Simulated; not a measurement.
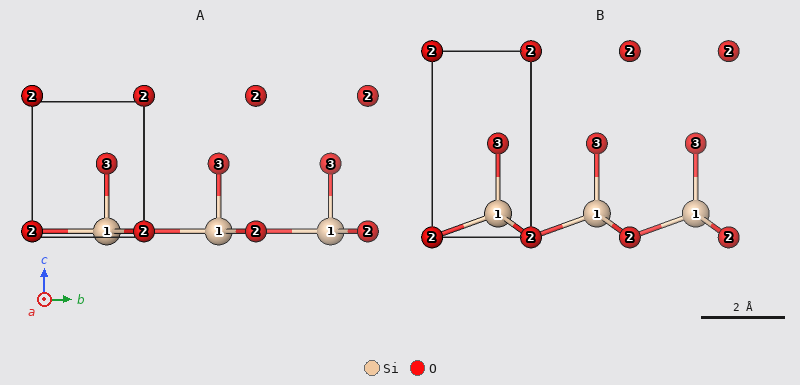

Two geometries of crystalline SiO2 (a generated structure, set up in P3m1) (coarse preliminary run), drawn at one scale. One is the start of a relaxation, the other its converged end. The picture is a ball-and-stick view of the cell of the calculation, repeated 1 × 3 × 1 with one cell outlined, seen along the a axis.

Computed with an electronic-structure code, DFT PBE+D3(BJ), scalar-relativistic, plane waves, PAW. (plane-wave cutoff 420 eV; k-point mesh 6 × 6 × 4; occupations gaussian; smearing width 0.1 eV; no spin polarisation; cell and atoms relaxed; force threshold 0.04 eV/Å; at most 70 steps)

Question: Which of the two is the end point?

Answer: Structure A is the relaxed one. The largest move relative to the cell is that of Si1, 0.28 Å along −c. By element the largest moves are Si 0.28 Å, O 0.14 Å. The volume changes by −6.7 %, with a = b 2.765 → 3.130 Å (+13.2 %), c 4.511 → 3.283 Å (−27.2 %). Some distances before and after: Si1–O3 2.813 → 1.642 Å, Si1–Si1 2.765 → 3.130 Å, Si1–O2 1.697 → 1.807 Å, Si1–O3 (another image) 1.698 → 1.642 Å. New near contacts form: Si1–O3 (2.81 → 1.64 Å). Bond angles that change, for instance: O2–Si1–O3 109.9° → 90.0°, O2–Si1–O2 109.1° → 120.0°, Si1–O2–Si1 109.1° → 120.0°. The space group (tolerance 0.01 Å) goes from P3m1 (No. 156) to P-6m2 (No. 187). The energy falls by 930 meV per atom in 11 accepted moves (15 points after the start). Largest force component: 8.1 eV/Å at the start, under 0.0001 eV/Å at the end. Pressure: 5.32 GPa at the start and −0.04 GPa at the end. The line search rejected the trial step at point 7 of the run, counted from 0. The SCF was repeated 3 times at an unchanged geometry on a basis and grid sized afresh for the cell, which shifted the energy by 26.3 meV per atom at most. The run took 14 s on 1 thread of Intel(R) Xeon(R) Platinum 8488C (Sapphire Rapids) (shared host), peak memory 0.33 GiB.
